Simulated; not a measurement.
CoGe

The calculation's input:

```
crystal:
  lattice:
    - [1.4863319303, 1.4863319303, 3.4596403232]
    - [1.4863319303, 3.4596403232, 1.4863319303]
    - [3.4596403232, 1.4863319303, 1.4863319303]
  atoms:
    - { symbol: Co, position: [0.0, 0.0, 0.0], spin: 2.0 }
    - { symbol: Ge, position: [0.5, 0.5, 0.5] }
basis:
  ecutwfc: 500
kpoints:
  mp_grid: { grid: [18, 18, 18] }
hamiltonian:
  xc: r2scan
scf:
  occupations: { method: gaussian, width: 0.1 }
  lower_state_search: "off"
output:
  forces: true
  stress: true
  eigenvalues: true
  populations: true
  write_density: true
  write_potential: true
  elf: true
  volumetric_format: npy
magnetization:
  spin_polarized: true
```

Run with:

```sh
dft run input.yaml --threads 1 --pin off --max-ram 2560MiB --backend cpu --events-out ev --progress --plain --runs-dir out
```

Below, planes, directions and counts refer to the conventional cell (a = 2.79 Å, b = 2.79 Å, c = 11.14 Å, α = 90.00°, β = 90.00°, γ = 120.00°).

Space group R-3m; started from the CuPt (L1_1) prototype, which need not be the ambient phase; spin-polarised.

Level of theory: DFT r2SCAN, scalar-relativistic, plane waves, PAW.

The density is the valence pseudo-density of a PAW calculation; it isn't the true density close to the nuclei.

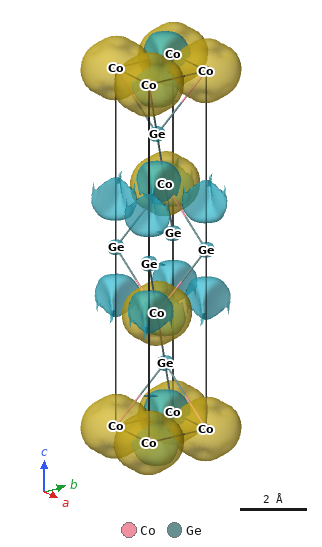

Figure 1. Isosurfaces of the spin density (up minus down) at +0.01 (yellow) and −0.01 e/Å³ (cyan), seen slightly off an axis. Sticks mark near contacts.

### Describe the spin distribution.

The largest spin moments sit on Co: +0.9 μB (×3) in one cell of 6 atoms: parallel main moments, as the calculation's own cell holds one site of this kind. The cell of the calculation (2 atoms) carries 0.8 μB of net spin moment.

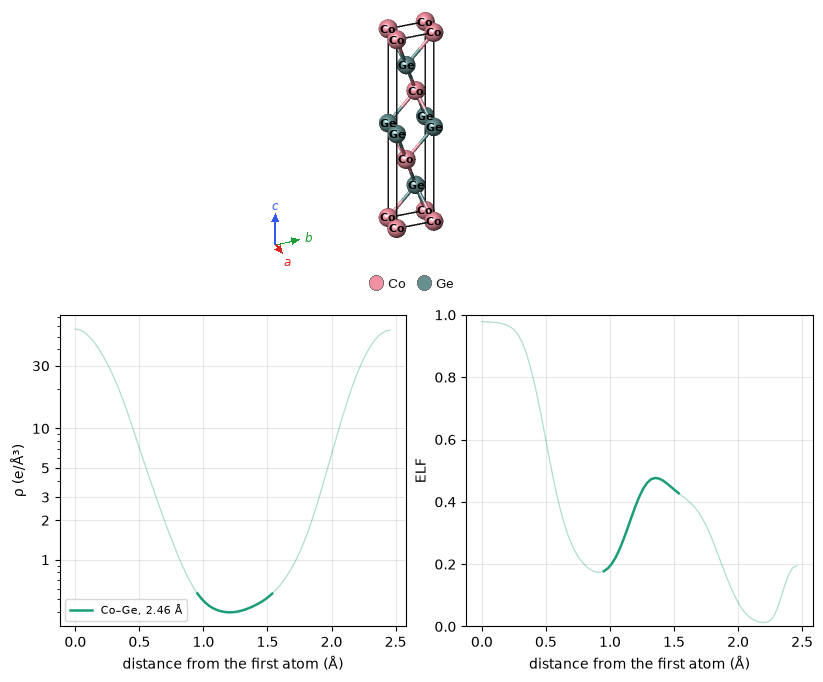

Figure 2. Valence charge density (pseudo) and ELF along straight lines between neighbouring atoms. Thin, pale parts lie inside the atomic spheres. The structure is drawn too.

### What can be read from the curves?

Co–Ge (2.46 Å): the density is about 0.4 e/Å³ at the midpoint; the ELF is about 0.40 at the midpoint.

### Does the calculation make it a metal, or give it a gap?

It is metallic or semimetallic at this level of theory: no gap opens.

Run time: a run of the r2SCAN single point behind this (2 atoms in its input) took 3.2 min (wall time) on one thread of Arm Neoverse V2, with a peak memory of 0.89 GiB. The host was shared with other jobs. The program was a development build.
